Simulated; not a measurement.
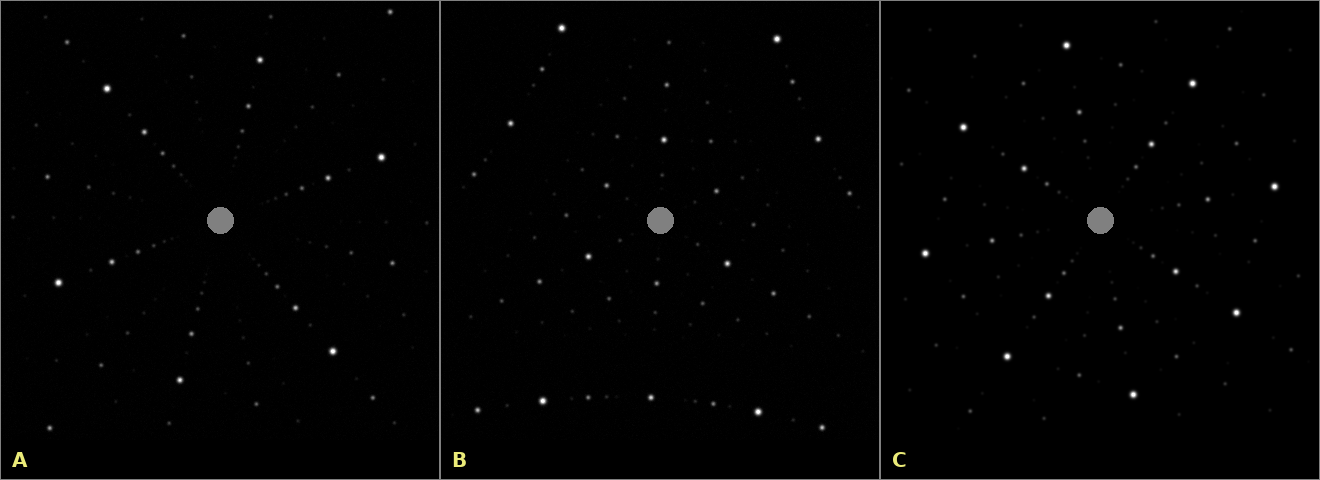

Simulated back-reflection Laue patterns (white X-rays, 0.45 to 2.2 Å, flat plate covering ±45° about the beam, kinematic intensities, seen from the source). Crystal: Rh, space group Im-3m (No. 229), a = 3.07 Å. Structure: the input geometry of an electronic-structure calculation (not necessarily at equilibrium); the starting structure was generated, so it need not be a known form of this composition.

```json
{"atom": "Rh", "site": "2a", "symmetry": "m-3m", "x": "0.0000", "y": "0.0000", "z": "0.0000"}
```

Q: The directions [001], [110], [111] point towards the source, in some order. Which is which?

A: A: [110], symmetry 2mm (a twofold axis with two mirror lines). B: [111], symmetry 3m (a threefold axis with three mirror lines). C: [001], symmetry 4mm (a fourfold axis with mirror lines). The Laue class is m-3m.

Timing: the PBE single point with spin-orbit coupling behind this needed 45 s (wall time) on 4 threads (processor not recorded). The program was a development build.
